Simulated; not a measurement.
**Dielectric response of KF (110) films**

Aim: the electronic and static ε of rocksalt KF (110) from films of several thicknesses in a field.

Main program and level: unnamed code; plane-wave DFT, PBE, built-in PAW, in the first sound run; inputs show where later runs differ.

**1. The starting structure**

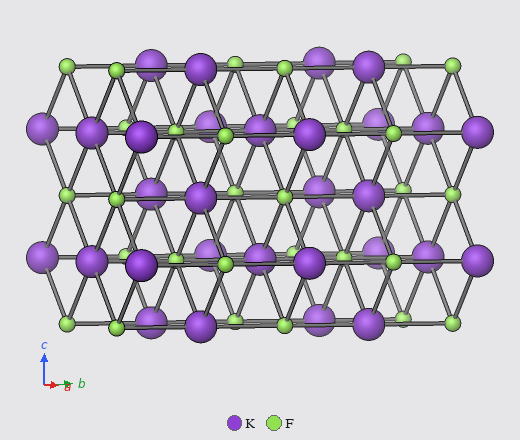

Start, viewed from the side, with the c axis up; potassium purple, fluorine green. 2×2×1 cells are drawn. Some periodic images of atoms are drawn too.

The cell holds 10 atoms: 5 K and 5 F. Its edges and angles: a = 3.783 Å, b = 5.350 Å, c = 25.566 Å, α = 90.0°, β = 90.0°, γ = 90.0°. It derives from KF (rocksalt KF). Vacuum lies along c.

**2. Relaxation, 10 atoms, units 5**

The structure is relaxed first, because levels and dipoles at a surface follow the positions of the outer atoms.

File input.yaml:

```yaml
crystal:
  lattice:
    - [3.78302128, 0.0, 0.0]
    - [0.0, 5.35, 0.0]
    - [0.0, 0.0, 25.5660425587]
  atoms:
    - { symbol: K, position: [0.5, 0.5, 0.3520294539] }
    - { symbol: F, position: [0.5, 0.0, 0.3520294539] }
    - { symbol: K, position: [0.0, 0.0, 0.4260147269] }
    - { symbol: F, position: [0.0, 0.5, 0.4260147269] }
    - { symbol: K, position: [0.5, 0.5, 0.5] }
    - { symbol: F, position: [0.5, 0.0, 0.5] }
    - { symbol: K, position: [0.0, 0.0, 0.5739852731] }
    - { symbol: F, position: [0.0, 0.5, 0.5739852731] }
    - { symbol: K, position: [0.5, 0.5, 0.6479705461] }
    - { symbol: F, position: [0.5, 0.0, 0.6479705461] }
kpoints:
  mp_grid: { grid: [8, 6, 1] }
hamiltonian:
  xc: pbe
scf:
  occupations: { method: fixed }
  convergence: { dr2_threshold: 1.0e-09 }
efield:
  axis: 3
  dipole_correction: true
  ramp_position: 0.97
  ramp_width: 0.06
relax:
  f_tol: 0.003
  max_steps: 100
output:
  write_potential: true
  write_density: true
  volumetric_format: npy
```

On the command line:

```bash
$ dft run input.yaml --threads 8 --pin off --max-ram 12288MiB --backend cpu --events-out ev --progress --plain --runs-dir out
```

Numbers of over 12 decimals in the logs are rounded to 6 here.

Output:

```text
Engine: dft, aarch64-unknown-linux-gnu
Pseudopotentials: kind: paw
Pseudopotential: K, paw, valence charge 9, recommended cutoff 420 eV (normal), K.paw
Pseudopotential: F, paw, valence charge 7, recommended cutoff 420 eV (normal), F.paw
Functional definition: PBE
  parameter kappa = 0.804
  parameter beta = 0.066725
  exchange = pbe_x(kappa = kappa, mu = beta*pi^2/3)
  correlation = pbe_c(beta = beta)
Crystal: 10 atoms, lattice volume = 517.435 Å³
Basis set: ecut = 420 eV, 10061 PW (Γ), exchange–correlation on 54×72×360 points (8 copies of the dense FFT grid, shifted against one another)
Bands: 50, of which v1, the nominal top of the filled ones, is band 40 counted from 1 (39 counted from 0)
Symmetry: 4 space group operations
k-points: 20 of 48
Non-local potential: K, projectors of the file, l = 0: 3, l = 1: 2, l = 2: 2
Non-local potential: F, projectors of the file, l = 0: 2, l = 1: 2, l = 2: 1
PAW form: soft (Blöchl's): semilocal exchange-correlation on the pseudo side does not see the compensation charge
PAW one-centre angular grid: K, 110 points (default); XC on 64 Gauss nodes
PAW one-centre angular grid: F, 110 points (default); XC on 64 Gauss nodes
Initial density: superposition of atomic densities (neutral atoms: chi_scale 0, normalization atom), corrected by the library's trained network
Initial wavefunctions: pseudopotential atomic-orbital guess
Functional: x = pbe(κ = 0.804, μ = 0.219515), c = pbe(β = 0.066725)
SCF iter   1: F=—  HF=-11742.944750 eV  |F-HF|=—  |Δ(HF+E_count)|=         —  Δρ=6.78e-4  dr2=3.72e-3  ethr=1.77e-3  p=0.000 e·Å  D=2.96e-14 V/Å  ΔV_dip=-0.00 eV  dr2_dipole=7.76e-11  V_vac-E_F(+/−)=5.46/5.46 eV  ⟨swp⟩=5.5  Hψ=3218  notcnv=0  defer=153
efield: sawtooth ramp at fractional position 0.9700 (set: `efield.ramp_position`, or a place that a band, a saddle search or an elastic batch's reference lends), width 0.0600; the density the first Hamiltonian is built on has a dipole p = 0.000 e·Å; the dipole correction subtracts the counter field D = 2.96e-14 V/Å, which shifts the + side's vacuum level by -0.00 eV against the − side's; the planar-averaged density in the ramp window peaks in size at 2.3e-6 e/Å³
preconditioner: auto → Resta (q_TF=auto, 1.999 Å⁻¹)  ε∞=1.8  [insulator: Δε(μ)=4.497 eV  Ē_g=14.911 eV  n_scr=60 (ndim 8)  ℏωp=13.7 eV  f_vac=0.613  ε∞_Penn≈1.8  vacuum switching on, ρ_ref=1.6e-2 e/Å³]
SCF iter   2: F=—  HF=-11742.946245 eV  |F-HF|=—  |Δ(HF+E_count)|=   1.50e-3  Δρ=4.36e-4  dr2=7.14e-4  ethr=4.65e-6  p=-0.000 e·Å  D=-2.03e-6 V/Å  ΔV_dip=0.00 eV  dr2_dipole=3.39e-11  V_vac-E_F(+/−)=5.54/5.54 eV  ⟨swp⟩=4.0  Hψ=2001  notcnv=0  defer=160
density mixer auto → msr1: gapped (density of states about μ 0.00 of a free-electron gas's, 60 screened modes)
SCF iter   3: F=—  HF=-11742.946721 eV  |F-HF|=—  |Δ(HF+E_count)|=   4.76e-4  Δρ=1.34e-4  dr2=1.56e-4  ethr=8.92e-7  p=-0.000 e·Å  D=-7.32e-7 V/Å  ΔV_dip=0.00 eV  dr2_dipole=3.09e-12  V_vac-E_F(+/−)=5.54/5.54 eV  ⟨swp⟩=3.1  Hψ=2198  notcnv=0  defer=160
SCF iter   4: F=—  HF=-11742.946962 eV  |F-HF|=—  |Δ(HF+E_count)|=   2.41e-4  Δρ=4.47e-5  dr2=8.33e-6  ethr=1.95e-7  p=0.000 e·Å  D=1.29e-7 V/Å  ΔV_dip=-0.00 eV  dr2_dipole=1.61e-13  V_vac-E_F(+/−)=5.55/5.55 eV  ⟨swp⟩=3.3  Hψ=1588  notcnv=0  defer=160
SCF iter   5: F=—  HF=-11742.946979 eV  |F-HF|=—  |Δ(HF+E_count)|=   1.73e-5  Δρ=9.70e-6  dr2=3.08e-7  ethr=1.04e-8  p=-0.000 e·Å  D=-1.15e-7 V/Å  ΔV_dip=0.00 eV  dr2_dipole=5.62e-14  V_vac-E_F(+/−)=5.56/5.56 eV  ⟨swp⟩=2.0  Hψ=1585  notcnv=0  defer=160
SCF iter   6: F=—  HF=-11742.946786 eV  |F-HF|=—  |Δ(HF+E_count)|=   1.93e-4  Δρ=5.82e-6  dr2=1.28e-7  ethr=3.84e-10  p=0.000 e·Å  D=5.18e-8 V/Å  ΔV_dip=-0.00 eV  dr2_dipole=2.07e-14  V_vac-E_F(+/−)=5.56/5.56 eV  ⟨swp⟩=2.0  Hψ=1700  notcnv=0  defer=160
SCF iter   7: F=—  HF=-11742.946786 eV  |F-HF|=—  |Δ(HF+E_count)|=   6.06e-9  Δρ=1.71e-6  dr2=8.59e-9  ethr=1.59e-10  p=-0.000 e·Å  D=-7.48e-9 V/Å  ΔV_dip=0.00 eV  dr2_dipole=3.15e-17  V_vac-E_F(+/−)=5.56/5.56 eV  ⟨swp⟩=2.0  Hψ=1605  notcnv=0  defer=160
SCF iter   8: F=-11742.946786 eV  HF=-11742.946786 eV  |F-HF|=6.66e-10  |Δ(HF+E_count)|=   1.43e-8  Δρ=2.71e-7  dr2=2.39e-10  ethr=1.25e-12  p=-0.000 e·Å  D=-1.49e-9 V/Å  ΔV_dip=0.00 eV  dr2_dipole=1.13e-16  V_vac-E_F(+/−)=5.56/5.56 eV  ⟨swp⟩=7.0  Hψ=5260  notcnv=0
SCF 1 converged in 8 iterations: F = -11742.946786 eV  dr2 = 2.39e-10
  greatest PAW one-centre occupation: 0.988 electrons in one spin orbital (limit 2), on the K atom at site 6 (counted from 0), in its partial waves of l = 0
relax step   1: F+E_penalty+E_count = -11742.94678639 eV  Δ(F+E_penalty+E_count) = +0.000e0 eV  max|allowed force component| = 2.286e-1 eV/Å  Δτ_max = 0.0000 Å  (8 SCF iters, accepted)
Initial density: handed on by an earlier stage of this run
Initial wavefunctions: those handed on with the density
iter 1 solved again at ethr=1.60e-4 eV; its pass at ethr=3.10e-3 eV (dr2=1.28e-1 eV) is discarded
SCF iter   1: F=—  HF=-11743.042039 eV  |F-HF|=—  |Δ(HF+E_count)|=         —  Δρ=3.50e-3  dr2=1.29e-1  ethr=1.60e-4  p=-0.000 e·Å  D=-1.49e-9 V/Å  ΔV_dip=0.00 eV  dr2_dipole=4.74e-15  V_vac-E_F(+/−)=5.73/5.73 eV  ⟨swp⟩=1.1  Hψ=3331  notcnv=0  defer=136
efield: sawtooth ramp at fractional position 0.9700 (set: `efield.ramp_position`, or a place that a band, a saddle search or an elastic batch's reference lends), width 0.0600; the density the first Hamiltonian is built on has a dipole p = -0.000 e·Å; the dipole correction subtracts the counter field D = -1.49e-9 V/Å, which shifts the + side's vacuum level by +0.00 eV against the − side's; the planar-averaged density in the ramp window peaks in size at 2.0e-7 e/Å³
preconditioner: auto → Resta (q_TF=auto, 1.999 Å⁻¹)  ε∞=1.8  [insulator: Δε(μ)=4.637 eV  Ē_g=14.918 eV  n_scr=60 (ndim 8)  ℏωp=13.7 eV  f_vac=0.612  ε∞_Penn≈1.8  vacuum switching on, ρ_ref=1.6e-2 e/Å³]
SCF iter   2: F=—  HF=-11742.995561 eV  |F-HF|=—  |Δ(HF+E_count)|=   4.65e-2  Δρ=1.53e-3  dr2=2.45e-2  ethr=1.60e-4  p=-0.000 e·Å  D=-2.07e-8 V/Å  ΔV_dip=0.00 eV  dr2_dipole=6.35e-16  V_vac-E_F(+/−)=5.56/5.56 eV  ⟨swp⟩=2.0  Hψ=1251  notcnv=0  defer=157  κ⁻¹=1.0e0(r=1)
density mixer auto → broyden: gapped, where msr1 would fit the directions that read negative (density of states about μ 0.00 of a free-electron gas's, 60 screened modes)
SCF iter   3: F=—  HF=-11742.986353 eV  |F-HF|=—  |Δ(HF+E_count)|=   9.21e-3  Δρ=5.85e-4  dr2=1.24e-3  ethr=3.07e-5  p=-0.000 e·Å  D=-1.05e-8 V/Å  ΔV_dip=0.00 eV  dr2_dipole=1.52e-15  V_vac-E_F(+/−)=5.49/5.49 eV  ⟨swp⟩=2.7  Hψ=1443  notcnv=0  defer=160  κ⁻¹=7.8e-2(r=2)
[...]
SCF iter   9: F=-11742.990078 eV  HF=-11742.990078 eV  |F-HF|=1.15e-10  |Δ(HF+E_count)|=  5.31e-10  Δρ=2.13e-7  dr2=8.82e-11  ethr=1.25e-12  p=-0.000 e·Å  D=-1.68e-8 V/Å  ΔV_dip=0.00 eV  dr2_dipole=7.06e-16  V_vac-E_F(+/−)=5.62/5.62 eV  ⟨swp⟩=6.0  Hψ=4862  notcnv=0
SCF 3 converged in 9 iterations: F = -11742.990078 eV  dr2 = 8.82e-11
relax step   3: F+E_penalty+E_count = -11742.99007753 eV  Δ(F+E_penalty+E_count) = -4.045e-3 eV  max|allowed force component| = 5.712e-2 eV/Å  Δτ_max = 0.0373 Å  (9 SCF iters, accepted)
SCF iter   1: F=—  HF=-11742.991832 eV  |F-HF|=—  |Δ(HF+E_count)|=         —  Δρ=2.62e-4  dr2=1.12e-3  ethr=3.07e-5  p=-0.000 e·Å  D=-1.68e-8 V/Å  ΔV_dip=0.00 eV  dr2_dipole=4.39e-15  V_vac-E_F(+/−)=5.62/5.62 eV  ⟨swp⟩=4.2  Hψ=1813  notcnv=0  defer=160
efield: sawtooth ramp at fractional position 0.9700 (set: `efield.ramp_position`, or a place that a band, a saddle search or an elastic batch's reference lends), width 0.0600; the density the first Hamiltonian is built on has a dipole p = -0.000 e·Å; the dipole correction subtracts the counter field D = -1.68e-8 V/Å, which shifts the + side's vacuum level by +0.00 eV against the − side's; the planar-averaged density in the ramp window peaks in size at 2.5e-7 e/Å³
preconditioner: auto → Resta (q_TF=auto, 1.999 Å⁻¹)  ε∞=1.8  [insulator: Δε(μ)=4.579 eV  Ē_g=14.911 eV  n_scr=60 (ndim 8)  ℏωp=13.7 eV  f_vac=0.614  ε∞_Penn≈1.8  vacuum switching on, ρ_ref=1.6e-2 e/Å³]
SCF iter   2: F=—  HF=-11742.991549 eV  |F-HF|=—  |Δ(HF+E_count)|=   2.82e-4  Δρ=1.14e-4  dr2=1.86e-4  ethr=1.40e-6  p=0.000 e·Å  D=1.66e-9 V/Å  ΔV_dip=-0.00 eV  dr2_dipole=8.28e-15  V_vac-E_F(+/−)=5.58/5.58 eV  ⟨swp⟩=2.0  Hψ=1341  notcnv=0  defer=160  κ⁻¹=1.0e0(r=1)
density mixer auto → broyden: gapped, where msr1 would fit the directions that read negative (density of states about μ 0.00 of a free-electron gas's, 60 screened modes)
SCF iter   3: F=—  HF=-11742.991524 eV  |F-HF|=—  |Δ(HF+E_count)|=   2.51e-5  Δρ=4.36e-5  dr2=9.27e-6  ethr=2.33e-7  p=-0.000 e·Å  D=-3.23e-8 V/Å  ΔV_dip=0.00 eV  dr2_dipole=6.54e-15  V_vac-E_F(+/−)=5.56/5.56 eV  ⟨swp⟩=2.8  Hψ=1575  notcnv=0  defer=160  κ⁻¹=5.6e-2(r=2)
SCF iter   4: F=—  HF=-11742.991533 eV  |F-HF|=—  |Δ(HF+E_count)|=   9.10e-6  Δρ=2.07e-5  dr2=1.62e-6  ethr=1.16e-8  p=-0.000 e·Å  D=-1.34e-8 V/Å  ΔV_dip=0.00 eV  dr2_dipole=1.31e-15  V_vac-E_F(+/−)=5.56/5.56 eV  ⟨swp⟩=2.0  Hψ=1591  notcnv=0  defer=148  κ⁻¹=8.4e-3(r=3)
SCF iter   5: F=—  HF=-11742.991337 eV  |F-HF|=—  |Δ(HF+E_count)|=   1.96e-4  Δρ=7.04e-6  dr2=1.41e-7  ethr=2.03e-9  p=0.000 e·Å  D=2.33e-10 V/Å  ΔV_dip=-0.00 eV  dr2_dipole=2.38e-15  V_vac-E_F(+/−)=5.55/5.55 eV  ⟨swp⟩=2.0  Hψ=1497  notcnv=0  defer=123  κ⁻¹=5.1e-4(r=4)
SCF iter   6: F=—  HF=-11742.991337 eV  |F-HF|=—  |Δ(HF+E_count)|=   4.55e-8  Δρ=1.79e-6  dr2=7.79e-9  ethr=1.76e-10  p=-0.000 e·Å  D=-1.63e-8 V/Å  ΔV_dip=0.00 eV  dr2_dipole=1.09e-15  V_vac-E_F(+/−)=5.55/5.55 eV  ⟨swp⟩=2.0  Hψ=1512  notcnv=0  defer=134  κ⁻¹=4.7e-5(r=5)
SCF iter   7: F=—  HF=-11742.991337 eV  |F-HF|=—  |Δ(HF+E_count)|=   2.12e-9  Δρ=7.74e-7  dr2=1.21e-9  ethr=1.25e-12  p=-0.000 e·Å  D=-8.95e-9 V/Å  ΔV_dip=0.00 eV  dr2_dipole=2.15e-15  V_vac-E_F(+/−)=5.55/5.55 eV  ⟨swp⟩=7.0  Hψ=5026  notcnv=0  κ⁻¹=5.4e-6(r=6)
SCF iter   8: F=-11742.991337 eV  HF=-11742.991337 eV  |F-HF|=2.00e-11  |Δ(HF+E_count)|=  9.64e-10  Δρ=1.64e-7  dr2=8.62e-11  ethr=1.25e-12  p=0.000 e·Å  D=7.36e-9 V/Å  ΔV_dip=-0.00 eV  dr2_dipole=9.59e-18  V_vac-E_F(+/−)=5.55/5.55 eV  ⟨swp⟩=6.5  Hψ=4855  notcnv=0
SCF 4 converged in 8 iterations: F = -11742.991337 eV  dr2 = 8.62e-11
relax step   4: F+E_penalty+E_count = -11742.99133743 eV  Δ(F+E_penalty+E_count) = -1.260e-3 eV  max|allowed force component| = 2.715e-3 eV/Å  Δτ_max = 0.0152 Å  (8 SCF iters, accepted)
NSCF: frozen V_eff on 20 k-points
the search or the solves at the SCF's close seem to have found levels that the self-consistency loop had missed (the run counts 1). By its estimate they hold under 1e-12 electrons; where the run keeps them, the occupations were computed again with them
WARN: The output density's exchange-correlation potential varies sharply where the density is thin. Do not read a vacuum level from v_tot or v_xc, or from such a field of the output density. On a cell that repeats whose density bears no net charge and no dipole along the vacuum's axis use v_es (v_loc + v_h of the components); under efield.dipole_correction with no amplitude use v_es + v_field, which holds any externa [...]
SCF converged after 8 iterations
Stability not checked: this state was not tested for a lower state beside it, because the mixer in use, unlike msr1, does not test its closes by its own steps (another_mixer; see scf.mixing.algorithm and scf.lower_state_search)
Free energy (F): -11742.991337 eV
Harris-Foulkes:  -11742.991337 eV  (|F-HF|=2.00e-11)
Internal energy: -11742.991337 eV  (E = F + TS)
E sigma→0 (E₀):  -11742.991337 eV
Fermi energy:    -2.739735 eV
Dipole field:    D = 0.000000 V/Å  (p = 0.000000 e·Å, saw-weighted, corrected)
Work function:   Φ+ = 5.5531 eV   Φ− = 5.5531 eV
Levels:          The Fermi level and band energies are counted from a zero that moves with the ramp; work functions are not
--- Per-component energies (eV) ---
  E_band       = -1014.938720
  E_kinetic    = 2308.265838
  E_local      = -54502.669482  (includes V_loc(G=0)·N_el)
  E_nonlocal   = 429.520081
  E_hartree    = 26283.375993
  E_xc         = -1081.151713
  E_vxc        = -1343.811003  (∫ρ·V_xc dr)
  E_paw        = -4910.531122  (= ΣΔE_a)
  E_vpaw       = -473.006279  (= ΣTr[D̂ρ^β])
  E_aug_tail   = 0.010283  (compensation charges beyond the density's cutoff)
  E_efield     = 0.000000  (sawtooth field / dipole correction)
  E_vefield    = -0.000000  (∫n·V_field dr)
  E_ewald      = 19730.188784
  E_smearing   = -0.000000  (= −TS)
  E_closure    = 0.000000  (closes the sum)
  Σ components = -11742.991337   (vs F -11742.991337, Δ=0.00e0)
--- Forces (eV/Å), atoms counted from 1 ---
  atom   1  K      0.00000000     0.00000000    -0.00001272
  atom   2  F      0.00000000     0.00000000     0.00033819
  atom   3  K      0.00000000     0.00000000    -0.00271491
  atom   4  F      0.00000000     0.00000000     0.00068722
  atom   5  K      0.00000000     0.00000000    -0.00000001
  atom   6  F      0.00000000     0.00000000     0.00000001
  atom   7  K      0.00000000     0.00000000     0.00271485
  atom   8  F      0.00000000     0.00000000    -0.00068709
  atom   9  K      0.00000000     0.00000000     0.00001265
  atom  10  F      0.00000000     0.00000000    -0.00033815
  max |Σ_I F_I| component: 4.01e-8 eV/Å
--- Band table (eV; the first three rows and the last of 20) ---
  k-point 0: bands = [... 36 lower, -2.9091, -2.8988, -2.7622, -2.7397, 1.8545, 1.9439, 2.9053, 3.4537, ... 6 higher]
  k-point 1: bands = [... 36 lower, -2.9885, -2.9030, -2.7680, -2.7455, 2.0131, 2.0890, 3.0641, 3.6172, ... 6 higher]
  k-point 2: bands = [... 36 lower, -2.9957, -2.9139, -2.7794, -2.7569, 2.4277, 2.4798, 3.5062, 3.9660, ... 6 higher]
  k-point 19: bands = [... 36 lower, -3.0431, -3.0026, -2.8868, -2.8808, 4.6423, 4.6448, 5.2894, 5.3676, ... 6 higher]
--- Relaxed structure (4 steps of the walk, 4 accepted, 0 SCFs on fresh bases) ---
  F+E_penalty+E_count = -11742.99133743 eV   max|allowed force component| = 2.715e-3 eV/Å
  atoms:
    - { symbol: K, position: [0.500000, 0.500000, 0.352030] }
    - { symbol: F, position: [0.500000, 0.0, 0.353446] }
    - { symbol: K, position: [0.0, 0.0, 0.423143] }
    - { symbol: F, position: [0.0, 0.500000, 0.422227] }
    - { symbol: K, position: [0.500000, 0.500000, 0.500000] }
    - { symbol: F, position: [0.500000, 0.0, 0.500000] }
    - { symbol: K, position: [0.0, 0.0, 0.576857] }
    - { symbol: F, position: [0.0, 0.500000, 0.577773] }
    - { symbol: K, position: [0.500000, 0.500000, 0.647970] }
    - { symbol: F, position: [0.500000, 0.0, 0.646554] }
```

Elapsed: 20 s, on 8 threads of Arm Neoverse V2, shared host; peak memory 1.4 GiB.

The steps of the relaxation:

| step | energy less that of the first step (eV) | largest force component (eV/Å) |
| --- | --- | --- |
| 1 | 0.0000 | 0.2286 |
| 2 | -0.0392 | 0.1171 |
| 3 | -0.0433 | 0.0571 |
| 4 | -0.0446 | 0.0027 |

Forces are held to the 4 operations that the run works with; a distortion that breaks them can't arise in this run.

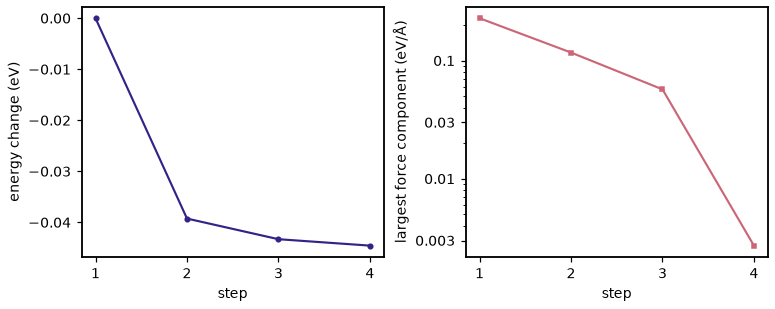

Energy and largest force along the relaxation.

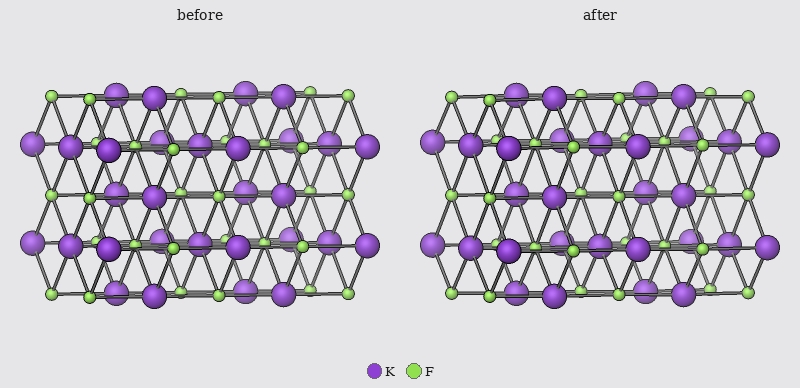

Before and after, at one scale.

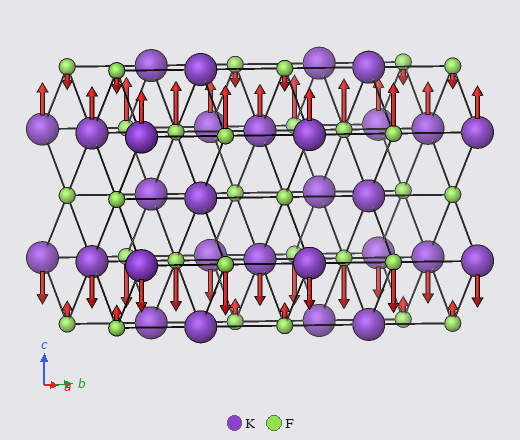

Displacements in the relaxation, exaggerated; the longest in the cell stands for 0.10 Å. 2×2×1 cells are drawn. Some periodic images of atoms are drawn too.

The atoms that moved most (Å):

| atom | dx | dy | dz | length |
| --- | --- | --- | --- | --- |
| F4 | 0.000 | 0.000 | -0.097 | 0.097 |
| F8 | 0.000 | 0.000 | 0.097 | 0.097 |
| K7 | 0.000 | 0.000 | 0.073 | 0.073 |
| K3 | 0.000 | 0.000 | -0.073 | 0.073 |
| F2 | 0.000 | 0.000 | 0.036 | 0.036 |
| F10 | 0.000 | 0.000 | -0.036 | 0.036 |

Numbers from this step:

| Quantity | Value |
| --- | --- |
| gap on the k-mesh | 4.594 eV |
| dipole along the normal | 2.85e-8 e·Å |
| ionisation energy, upper face | 5.553 eV |
| electron affinity, upper face | 0.9588 eV |

Running mean over 1.892 Å of the planar mean; the ramp of the sawtooth is left out. Table of electron's electrostatic potential energy less the highest filled level by z:

| z (Å) | electron's electrostatic potential energy less the highest filled level (eV) |
| --- | --- |
| 4 | 5.55 |
| 6 | 5.55 |
| 8 | 3.46 |
| 10 | 0.398 |
| 12 | 1.04 |
| 14 | 1.05 |
| 16 | 0.504 |
| 18 | 4.92 |
| 20 | 5.55 |
| 22 | 5.55 |

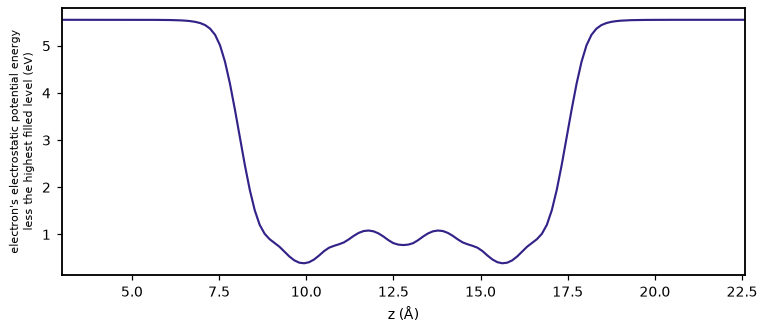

Electron's electrostatic potential energy less the highest filled level against z.

The relaxation took 4 steps and lowered the energy by 0.045 eV; the largest force on the free atoms ends at 0.0027 eV/Å.

The gap is 4.59 eV, with the valence edge 5.55 eV and the conduction edge 0.96 eV under the upper vacuum level.

(Part 1 of 5 ends here.)

[Logs are printed without paths, hosts, clocks, repeated set-up lines and the standing remarks that a program may print on its own settings, such as how far it seeks lower states.]

[Hosts, paths, dates, database ids (printed as entryN), source tags and the programs' standing remarks are cut or masked in the printed files.]

[Maps of the electrostatic potential energy from the program leave out the sawtooth potential of an applied field or a dipole correction, so their vacuum need not be flat; planar profiles and work functions include it.]
